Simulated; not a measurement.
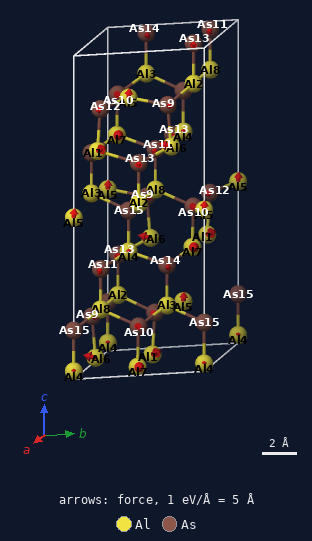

Starting geometry of crystalline Al8As7 (a generated structure, set up in P1) (coarse preliminary run) with the computed forces as red arrows. Style: ball-and-stick. Shown: the conventional cell (3 times the calculation's cell) (origin shifted), slightly off an axis. Lengths and directions refer to the drawn axes.

Case: 1 of 8 As atoms taken out at random, relaxed further on a centred mesh.

Method: DFT PBE, scalar-relativistic, plane waves, PAW.

Input file:
```yaml
crystal:
  lattice:
    - [5.6569076944, -5.6563600501, -0.0008056688]
    - [5.6566319164, 0.0005298908, 5.6558153948]
    - [-0.0011018894, -5.6566562707, 5.6563873934]
  atoms:
    - { symbol: Al, position: [0.045384513, 0.4798460106, 0.9818037337] }
    - { symbol: Al, position: [0.9917831217, 0.4991779927, 0.4923672067] }
    - { symbol: Al, position: [0.9918524695, 0.9905296506, 0.0008970017] }
    - { symbol: Al, position: [0.0009163033, 0.9996020404, 0.5016768461] }
    - { symbol: Al, position: [0.5258256984, 0.5242194768, 0.0259232828] }
    - { symbol: Al, position: [0.4814125739, 0.4802211225, 0.5450140096] }
    - { symbol: Al, position: [0.4811332551, 0.0442642533, 0.9816269594] }
    - { symbol: Al, position: [0.5004148676, 0.9903086842, 0.4925801325] }
    - { symbol: As, position: [0.3688094648, 0.3673963702, 0.3868224996] }
    - { symbol: As, position: [0.3688635213, 0.8851474481, 0.8694738258] }
    - { symbol: As, position: [0.3754433657, 0.865684445, 0.3673656934] }
    - { symbol: As, position: [0.886677976, 0.3675284297, 0.8693110069] }
    - { symbol: As, position: [0.8669914256, 0.3741426545, 0.3673679472] }
    - { symbol: As, position: [0.8667371651, 0.8655655403, 0.8762137053] }
    - { symbol: As, position: [0.8744619092, 0.8732180972, 0.3749141222] }
  symmetry: { detect: false }
basis:
  ecutwfc: 420
kpoints:
  mp_grid: { grid: [3, 3, 3] }
hamiltonian:
  xc: pbe
scf:
  occupations: { method: gaussian, width: 0.1 }
  lower_state_search: "off"
output:
  forces: true
  stress: true
  eigenvalues: true
relax:
  adjacent_minimum: "off"
  f_tol: 0.04
  max_steps: 25
  cell: { stress_tol: 0.3 }
```

Command:
```bash
dft run input.yaml --threads 4 --pin off --max-ram 9216MiB --backend cpu --events-out ev --progress --plain --runs-dir out
```

### Is this structure relaxed? If not, where do the atoms go?

It isn't relaxed: the largest force vector, on Al atoms, is 0.16 eV/Å. The final displacements follow the starting forces only in part (cosine between the two patterns 0.57). After 6 accepted moves (8 points after the start) the energy has fallen by 5.7 meV per atom. Largest force component: 0.12 eV/Å at the start, 0.011 eV/Å at the end. Pressure: 0.17 GPa at the start and 0.02 GPa at the end. The line search rejected the trial step at point 6 of the run, counted from 0. The SCF was repeated once at an unchanged geometry on a basis and grid sized afresh for the cell, which shifted the energy by less than 0.05 meV per atom at most. Al5 moves most relative to the cell: 0.60 Å along +c. Largest moves by element: Al 0.60 Å, As 0.10 Å. The drawn cell changes as follows: a 8.000 → 8.021 Å (+0.3 %), b 8.001 → 8.021 Å (+0.2 %), c 19.593 → 19.655 Å (+0.3 %); the volume changes by +0.8 %. Some distances before and after: Al5–As10 2.411 → 2.488 Å, Al1–As13 2.542 → 2.490 Å, Al1–As12 2.514 → 2.488 Å, Al4–As15 2.479 → 2.460 Å. Among the angles between lasting bonds that change: Al5–As10–Al7 102.3° → 114.1°, As9–Al5–As10 118.3° → 107.2°, Al6–As11–Al7 125.0° → 114.4°. The space group, which depends on the tolerance, stays R3m (No. 160). Cost: 2.1 min on 4 threads of Intel(R) Xeon(R) Processor @ 2.70GHz (shared host), peak memory 1.1 GiB.
